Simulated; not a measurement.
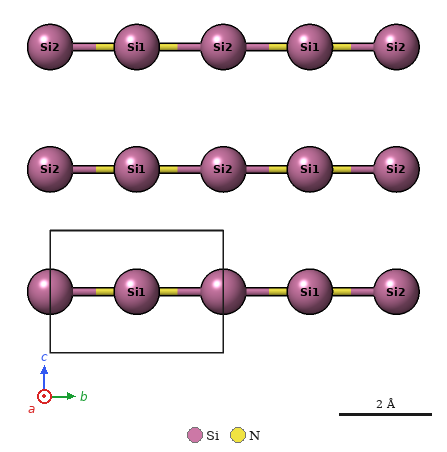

Starting structure of crystalline Si2N (a generated structure, set up in P4/mmm) (coarse preliminary run). Style: ball-and-stick. Shown: the cell of the calculation, repeated 1 × 2 × 3 with one cell outlined, along the a axis.

These are results of DFT PBE, scalar-relativistic, plane waves, PAW, not measurements.

Input
```yaml
crystal:
  lattice:
    - [3.7653138836, 0.0, 0.0]
    - [0.0, 3.7653138836, 0.0]
    - [0.0, 0.0, 2.6605983171]
  atoms:
    - { symbol: Si, position: [0.0, 0.5, 0.5] }
    - { symbol: Si, position: [0.5, 0.0, 0.5] }
    - { symbol: "N", position: [0.5, 0.5, 0.5] }
basis:
  ecutwfc: 420
kpoints:
  mp_grid: { grid: [4, 4, 6] }
hamiltonian:
  xc: pbe
scf:
  occupations: { method: gaussian, width: 0.1 }
  lower_state_search: "off"
output:
  forces: true
  stress: true
  eigenvalues: true
relax:
  adjacent_minimum: "off"
  f_tol: 0.04
  max_steps: 70
  cell: { stress_tol: 0.4 }
```

Run as
```bash
dft run input.yaml --threads 1 --pin off --max-ram 2048MiB --backend cpu --events-out ev --progress --plain --runs-dir out
```

Where does the relaxation end?

Answer. The atoms keep their places relative to the cell (all moves are under 0.005 Å). The volume changes by −0.9 %, with a = b 3.765 → 3.769 Å (+0.1 %), c 2.661 → 2.632 Å (−1.1 %). The space group stays P4/mmm (No. 123). The energy falls by 1.6 meV per atom in 2 accepted moves (3 points after the start). All forces vanish by symmetry, so only the cell relaxes. The pressure goes from −0.50 to 0.09 GPa. At 1 point the geometry stayed and the basis and grid were re-selected for the new cell (energy shift of 0.2 meV per atom at most each time).

Step by step:

| step | E − E(0), meV/atom | pressure, GPa | volume, Å³/atom | note |
| --- | --- | --- | --- | --- |
| 0 | 0.00 | -0.50 | 12.574 |  |
| 1 | -1.63 | 0.60 | 12.397 |  |
| 2 | -1.82 | 0.12 | 12.461 |  |
| 3 | -1.64 | 0.09 | 12.461 | same geometry, new basis |

Final geometry:

```
CELL_PARAMETERS angstrom
3.76875 0.00000 0.00000
0.00000 3.76875 0.00000
0.00000 0.00000 2.63201
ATOMIC_POSITIONS crystal
Si 0.00000 0.50000 0.50000
Si 0.50000 0.00000 0.50000
N 0.50000 0.50000 0.50000
```

The end point in the same view:

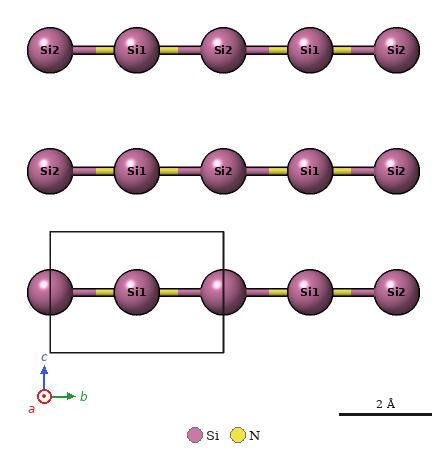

Limits of the set-up: the k-point mesh may be coarse for a cell with partly filled bands.

Cost: the PBE cell relaxation behind this (3 atoms in its input) took 3.6 s of wall time on one thread of Intel Xeon Platinum 8488C (Sapphire Rapids), with a peak memory of 0.35 GiB. The host was shared with other jobs. The program was a development build.
